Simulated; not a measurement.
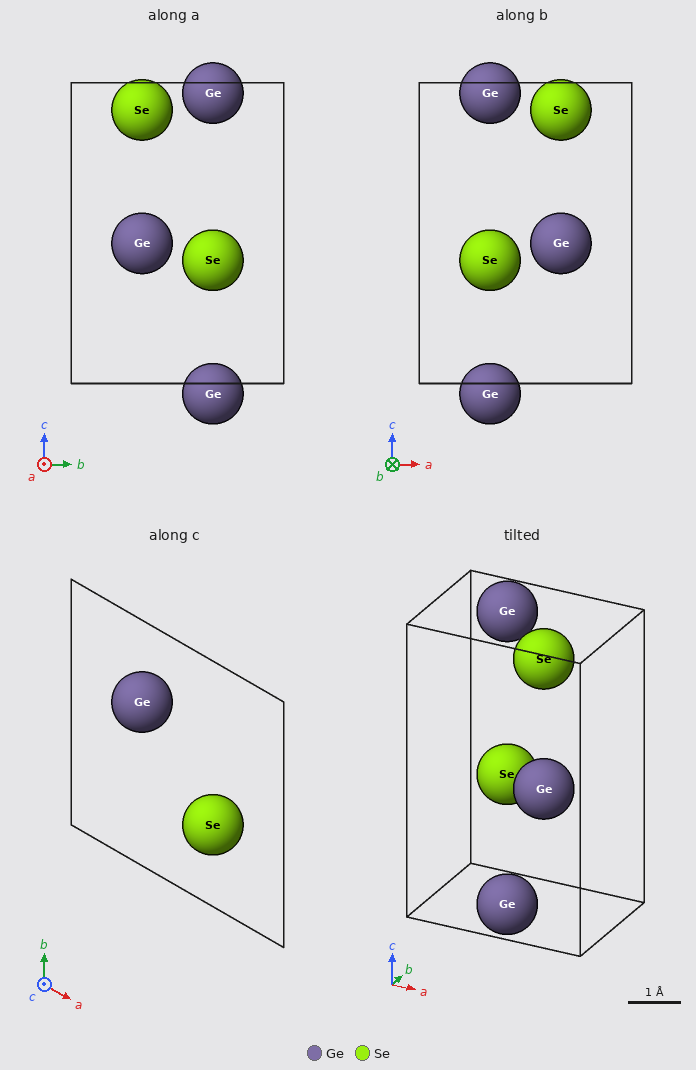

Spheres-only drawing of the structure, looking along the a axis, along the b axis, along the c axis and slightly off an axis. One conventional unit cell is outlined, and atoms on its boundary appear in each equivalent place.

Lattice parameters: a = 4.7903 Å, b = 4.7903 Å, c = 5.8659 Å, α = 90.000°, β = 90.000°, γ = 120.000°.

> Convert the drawing into a CIF in P1 with every atom of the cell, with free fractional coordinates to two decimals.

```cif
data_structure
_symmetry_space_group_name_H-M 'P 1'
_symmetry_Int_Tables_number 1
_cell_length_a 4.7903
_cell_length_b 4.7903
_cell_length_c 5.8659
_cell_angle_alpha 90.000
_cell_angle_beta 90.000
_cell_angle_gamma 120.000
_cell_volume 116.57
loop_
_atom_site_label
_atom_site_type_symbol
_atom_site_fract_x
_atom_site_fract_y
_atom_site_fract_z
_atom_site_occupancy
Ge1 Ge 0.3333 0.6667 0.97 1
Ge2 Ge 0.6667 0.3333 0.47 1
Se1 Se 0.3333 0.6667 0.41 1
Se2 Se 0.6667 0.3333 0.91 1
```

The initial geometry was a structure type filled with these elements by a generator (whether the compound takes this form wasn't checked). Earlier steps of the study may have refined or changed the cell and positions. It was run through an electronic-structure code as a DFT input.

Cost: the run behind this (4 atoms in its input) took 3.4 min on one thread (processor not recorded). The program was a development build.
